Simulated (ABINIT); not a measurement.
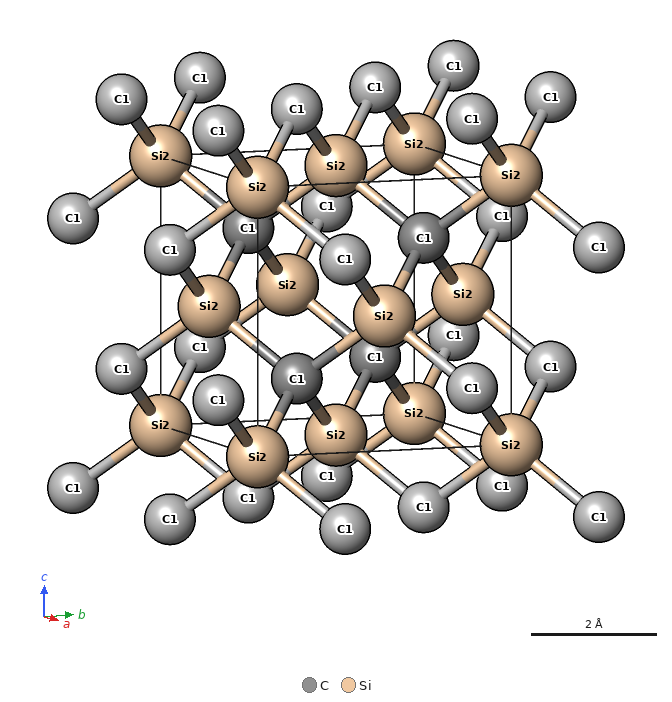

Fig. 1: The starting structure (ball-and-stick view of the cell 4 times as large as that of the calculation, set on its symmetry axes, seen slightly off an axis; neighbours outside the cell are drawn fainter; atoms are numbered from 1 in the order of the input). Near neighbours in the crystal (not all of them lie inside the picture): C has 4 Si at 1.89 Å; Si has 4 C at 1.89 Å.

**SiC: geometry relaxation (part 1 of 2)**

System: SiC (F-43m, 2 atoms in the cell).
Method: Kohn-Sham DFT of a periodic cell, PBEsol, PseudoDojo NC SR PBEsol v0.4.1 standard, no spin polarisation (ABINIT 10.8.3).

The structure was built on a prototype by a generator; it need not be a known phase.

**Output**
```
.Version 10.8.3 of ABINIT
 Symmetries : space group F-4 3 m (#216); Bravais cF (face-center cubic)
================================================================================
 Values of the parameters that define the memory need of the present run
     intxc =       0    ionmov =      22      iscf =       7    lmnmax =       6
     lnmax =       6     mgfft =      40  mpssoang =       3    mqgrid =    3001
     natom =       2  nloc_mem =       1    nspden =       1   nspinor =       1
    nsppol =       1      nsym =      24    n1xccc =    2501    ntypat =       2
    occopt =       3   xclevel =       2
       mpw =        2221          nfft =       64000          nkpt =          29
================================================================================
================================================================================

--------------------------------------------------------------------------------
------------- Echo of variables that govern the present computation ------------
--------------------------------------------------------------------------------
 -outvars: echo values of preprocessed input variables --------
            acell      5.8259983659E+00  5.8259983659E+00  5.8259983659E+00 Bohr
              amu      1.20110000E+01  2.80855000E+01
          chkprim           0
      chksymtnons           0
          dilatmx      1.08000000E+00
             ecut      4.10000000E+01 Hartree
           ecutsm      5.00000000E-01 Hartree
           enunit           2
           ionmov          22
              ixc     -116133
         kptrlatt        8    0    0      0    8    0      0    0    8
          kptrlen      4.66079869E+01
            natom           2
            nband           8
            ngfft          40      40      40
             nkpt          29
            nstep         100
             nsym          24
            ntime          60
           ntypat           2
           occopt           3
          optcell           1
           prtden           0
        prtebands           0
           prteig           0
            prtwf           0
            rprim      0.0000000000E+00  7.0710678120E-01  7.0710678120E-01
                       7.0710678120E-01  0.0000000000E+00  7.0710678120E-01
                       7.0710678120E-01  7.0710678120E-01  0.0000000000E+00
          spgroup         216
           tolsym      1.00000000E-06
           tolvrs      1.00000000E-10
           tsmear      1.83746611E-03 Hartree
            typat      1  2
           xangst      1.0899999993E+00  1.0899999993E+00  1.0899999993E+00
                       0.0000000000E+00  0.0000000000E+00  0.0000000000E+00
            xcart      2.0598014759E+00  2.0598014759E+00  2.0598014759E+00
                       0.0000000000E+00  0.0000000000E+00  0.0000000000E+00
             xred      2.5000000000E-01  2.5000000000E-01  2.5000000000E-01
                       0.0000000000E+00  0.0000000000E+00  0.0000000000E+00
            znucl        6.00000   14.00000

================================================================================

 chkinp: Checking input parameters for consistency.

================================================================================
== DATASET  1 ==================================================================

--- !DatasetInfo
iteration_state: {dtset: 1, }
dimensions: {natom: 2, nkpt: 29, mband: 8, nsppol: 1, nspinor: 1, nspden: 1, mpw: 2221, }
cutoff_energies: {ecut:  41.0, pawecutdg:  -1.0, }
electrons: {nelect:   8.00000000E+00, charge:   0.00000000E+00, occopt:   3.00000000E+00, tsmear:   1.83746611E-03, }
meta: {optdriver: 0, ionmov: 22, optcell: 1, iscf: 7, paral_kgb: 0, }
...

 Real(R)+Recip(G) space primitive vectors, cartesian coordinates (Bohr,Bohr^-1):
 R(1)=  0.0000000  4.1196030  4.1196030  G(1)= -0.1213709  0.1213709  0.1213709
 R(2)=  4.1196030  0.0000000  4.1196030  G(2)=  0.1213709 -0.1213709  0.1213709
 R(3)=  4.1196030  4.1196030  0.0000000  G(3)=  0.1213709  0.1213709 -0.1213709
 Unit cell volume ucvol=  1.3982862E+02 bohr^3
 Angles (23,13,12)=  6.00000000E+01  6.00000000E+01  6.00000000E+01 degrees

 getcut: wavevector=  0.0000  0.0000  0.0000  ngfft=  40  40  40
         ecut(hartree)=     47.822   => boxcut(ratio)=   2.20551

 getcut : COMMENT -
  Note that boxcut > 2.2 ; recall that boxcut=Gcut(box)/Gcut(sphere) = 2
  is sufficient for exact treatment of convolution.
  Such a large boxcut is a waste : you could raise ecut
  e.g. ecut=   58.155263 Hartrees makes boxcut=2

--- Pseudopotential description ------------------------------------------------
- pspini: atom type   1  psp file is ./C.upf
12 -116133 1 -1 1248                          pspcod,pspxc,lmax,lloc,mmax
     nproj     2     2     0

- pspini: atom type   2  psp file is ./Si.upf
12 -116133 2 -1 1510                          pspcod,pspxc,lmax,lloc,mmax
     nproj     2     2     2

   9.77102321E+01                                ecore*ucvol(ha*bohr**3)
--------------------------------------------------------------------------------

================================================================================

=== [ionmov=22] Limited-memory Broyden-Fletcher-Goldfarb-Shanno method
================================================================================

--- Iteration: ( 1/60) Internal Cycle: (1/1)
--------------------------------------------------------------------------------

---SELF-CONSISTENT-FIELD CONVERGENCE--------------------------------------------

--- !BeginCycle
iteration_state: {dtset: 1, itime: 1, icycle: 1, }
solver: {iscf: 7, nstep: 100, nline: 4, wfoptalg: 0, }
tolerances: {tolvrs: 1.00E-10, }
...

     iter   Etot(hartree)      deltaE(h)  residm     vres2
 ETOT  1  -10.157060705790    -1.016E+01 8.255E-02 7.037E+02
 ETOT  2  -10.217127718220    -6.007E-02 1.816E-02 2.952E+02
 ETOT  3  -10.256007555478    -3.888E-02 6.194E-03 3.794E-01
 ETOT  4  -10.256051635110    -4.408E-05 3.056E-03 4.080E-03
 ETOT  5  -10.256051798715    -1.636E-07 4.933E-04 1.630E-04
 ETOT  6  -10.256051808179    -9.464E-09 9.166E-04 1.310E-06
 ETOT  7  -10.256051808277    -9.834E-11 1.625E-04 1.741E-08
 ETOT  8  -10.256051808278    -1.396E-12 2.834E-04 7.843E-11

 At SCF step    8       vres2   =  7.84E-11 < tolvrs=  1.00E-10 =>converged.

 Cartesian components of stress tensor (hartree/bohr^3)
  sigma(1 1)=  1.23916206E-05  sigma(3 2)=  0.00000000E+00
  sigma(2 2)=  1.23916206E-05  sigma(3 1)=  0.00000000E+00
  sigma(3 3)=  1.23916206E-05  sigma(2 1)=  0.00000000E+00

--- !ResultsGS
iteration_state: {dtset: 1, itime: 1, icycle: 1, }
comment   : Summary of ground state results
lattice_vectors:
- [  0.0000000,   4.1196030,   4.1196030, ]
- [  4.1196030,   0.0000000,   4.1196030, ]
- [  4.1196030,   4.1196030,   0.0000000, ]
lattice_lengths: [   5.82600,    5.82600,    5.82600, ]
lattice_angles: [ 60.000,  60.000,  60.000, ] # degrees, (23, 13, 12)
lattice_volume:   1.3982862E+02
convergence: {deltae: -1.396E-12, res2:  7.843E-11, residm:  2.834E-04, diffor: null, }
etotal    :  -1.02560518E+01
entropy   :   0.00000000E+00
fermie    :   2.81935591E-01
cartesian_stress_tensor: # hartree/bohr^3
- [  1.23916206E-05,   0.00000000E+00,   0.00000000E+00, ]
- [  0.00000000E+00,   1.23916206E-05,   0.00000000E+00, ]
- [  0.00000000E+00,   0.00000000E+00,   1.23916206E-05, ]
pressure_GPa:  -3.6457E-01
xred      :
- [  2.5000E-01,   2.5000E-01,   2.5000E-01,  C]
- [  0.0000E+00,   0.0000E+00,   0.0000E+00, Si]
cartesian_forces: # hartree/bohr
- [ -0.00000000E+00,  -0.00000000E+00,  -0.00000000E+00, ]
- [ -0.00000000E+00,  -0.00000000E+00,  -0.00000000E+00, ]
force_length_stats: {min:   0.00000000E+00, max:   0.00000000E+00, mean:   0.00000000E+00, }
...

 Integrated electronic density in atomic spheres:
 ------------------------------------------------
 Atom  Sphere_radius  Integrated_density
    1        2.00000          4.23412160
    2        2.00000          1.94855396

---OUTPUT-----------------------------------------------------------------------

 Cartesian coordinates (xcart) [bohr]
  2.05980147589400E+00  2.05980147589400E+00  2.05980147589400E+00
  0.00000000000000E+00  0.00000000000000E+00  0.00000000000000E+00
 Reduced coordinates (xred)
  2.50000000000000E-01  2.50000000000000E-01  2.50000000000000E-01
  0.00000000000000E+00  0.00000000000000E+00  0.00000000000000E+00
 Cartesian forces (fcart) [Ha/bohr]; max,rms= 0.00000E+00 0.00000E+00 (free atoms)
 -0.00000000000000E+00 -0.00000000000000E+00 -0.00000000000000E+00
 -0.00000000000000E+00 -0.00000000000000E+00 -0.00000000000000E+00
 Gradient of E wrt nuclear positions in reduced coordinates (gred)
  0.00000000000000E+00  0.00000000000000E+00  0.00000000000000E+00
  0.00000000000000E+00  0.00000000000000E+00  0.00000000000000E+00
 Scale of Primitive Cell (acell) [bohr]
  5.82599836590000E+00  5.82599836590000E+00  5.82599836590000E+00
 Real space primitive translations (rprimd) [bohr]
  0.00000000000000E+00  4.11960295178801E+00  4.11960295178801E+00
  4.11960295178801E+00  0.00000000000000E+00  4.11960295178801E+00
  4.11960295178801E+00  4.11960295178801E+00  0.00000000000000E+00
 Unitary Cell Volume (ucvol) [Bohr^3]=  1.39828621965898E+02
 Angles (23,13,12)= [degrees]
  6.00000000000000E+01  6.00000000000000E+01  6.00000000000000E+01
 Lengths [Bohr]
  5.82599836601084E+00  5.82599836601084E+00  5.82599836601084E+00
 Stress tensor in cartesian coordinates (strten) [Ha/bohr^3]
  1.23916205764024E-05  0.00000000000000E+00  0.00000000000000E+00
  0.00000000000000E+00  1.23916205764024E-05  0.00000000000000E+00
  0.00000000000000E+00  0.00000000000000E+00  1.23916205764006E-05
 Total energy (etotal) [Ha]= -1.02560518082783E+01

--- Iteration: ( 2/60) Internal Cycle: (1/1)
--------------------------------------------------------------------------------

---SELF-CONSISTENT-FIELD CONVERGENCE--------------------------------------------

--- !BeginCycle
iteration_state: {dtset: 1, itime: 2, icycle: 1, }
solver: {iscf: 7, nstep: 100, nline: 4, wfoptalg: 0, }
tolerances: {tolvrs: 1.00E-10, }
...

     iter   Etot(hartree)      deltaE(h)  residm     vres2
 ETOT  1  -10.256050719761    -1.026E+01 8.307E-05 1.998E-02
 ETOT  2  -10.256052066996    -1.347E-06 2.288E-05 7.653E-03
 ETOT  3  -10.256053091176    -1.024E-06 3.714E-06 3.305E-05
 ETOT  4  -10.256053093843    -2.666E-09 6.014E-06 1.034E-07
 ETOT  5  -10.256053093847    -4.354E-12 1.025E-06 5.528E-10
 ETOT  6  -10.256053093847    -4.263E-14 1.678E-06 2.874E-12

 At SCF step    6       vres2   =  2.87E-12 < tolvrs=  1.00E-10 =>converged.

 Cartesian components of stress tensor (hartree/bohr^3)
  sigma(1 1)=  4.09951103E-06  sigma(3 2)=  0.00000000E+00
  sigma(2 2)=  4.09951103E-06  sigma(3 1)=  0.00000000E+00
  sigma(3 3)=  4.09951103E-06  sigma(2 1)=  0.00000000E+00
```

Run time: the PBEsol cell relaxation behind this (2 atoms in its input) took 37 s on one thread of Arm Neoverse V1. The command was `abinit run.abi > log 2>&1`. The host was shared with other jobs.
